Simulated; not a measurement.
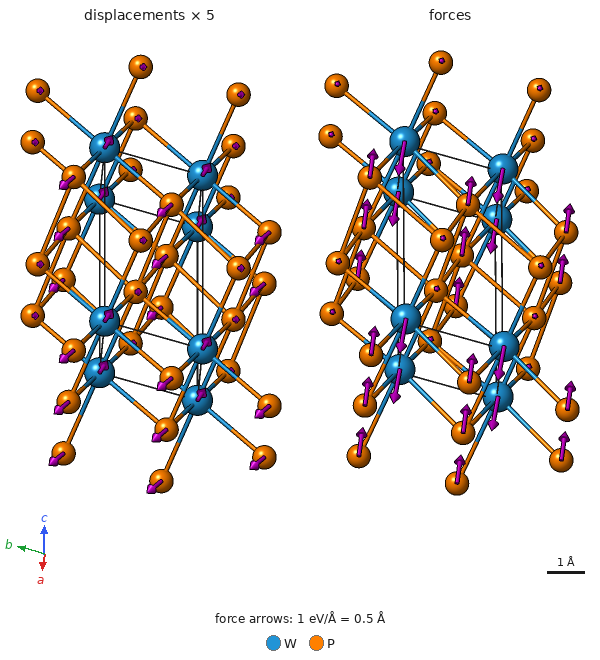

Left: crystalline P2W (built on the CdI2 type), with purple arrows for the displacements applied to it (without the part that the change of the cell carries along). Right: the displaced structure with the computed forces. Besides, the cell is strained by +2.6 % along [2 2 3], +0.8 % roughly along [3 3 −1], −1.7 % along [2 −1 0] (volume +1.8 %). A ball-and-stick model of the cell of the calculation, seen from a free direction.

Method: DFT PBE, scalar-relativistic, plane waves, PAW. Settings: plane-wave cutoff 420 eV; k-point mesh 12 × 12 × 8; occupations gaussian; smearing width 0.05 eV; no spin polarisation.

Q: Describe the distortion and the response.

A: Atoms are displaced by up to 0.15 Å (root mean square over those that move 0.11 Å) relative to the cell: W 0.11 Å along [0 −1 1]. No relaxation follows. Some distances before and after: P–W 2.469 → 2.405 to 2.712 Å, P–P 2.608 → 2.444 to 2.672 Å. The space group (tolerance 0.01 Å) goes from P-3m1 (No. 164) to P1 (No. 1). Energy change: +101 meV per atom. The pressure goes from 0.0 to −5.3 GPa. The principal stresses (compression positive) are 0.9 GPa along [2 −1 0], −5.5 GPa roughly along [2 3 0], −11.5 GPa roughly along [1 1 2]. The largest force is 2.2 eV/Å, on the W atom, along [0 1 −3]. The forces mostly point back along the displacements (cosine −0.81). It is metallic before and after.

Limits of the set-up: without a dispersion correction the spacing of layers or molecules that only dispersion holds together is unreliable.

Wall times with 3 atoms in the input: PBE single point, 18 s; PBE cell relaxation, 23 s. They ran on 2 threads of Arm Neoverse V1. Launch command: `dft run input.yaml --threads 2 --pin off --max-ram 2662MiB --backend cpu --events-out ev --progress --plain --runs-dir out`. Each time covers all that its run computed. The hosts were shared, and the program was a development build.
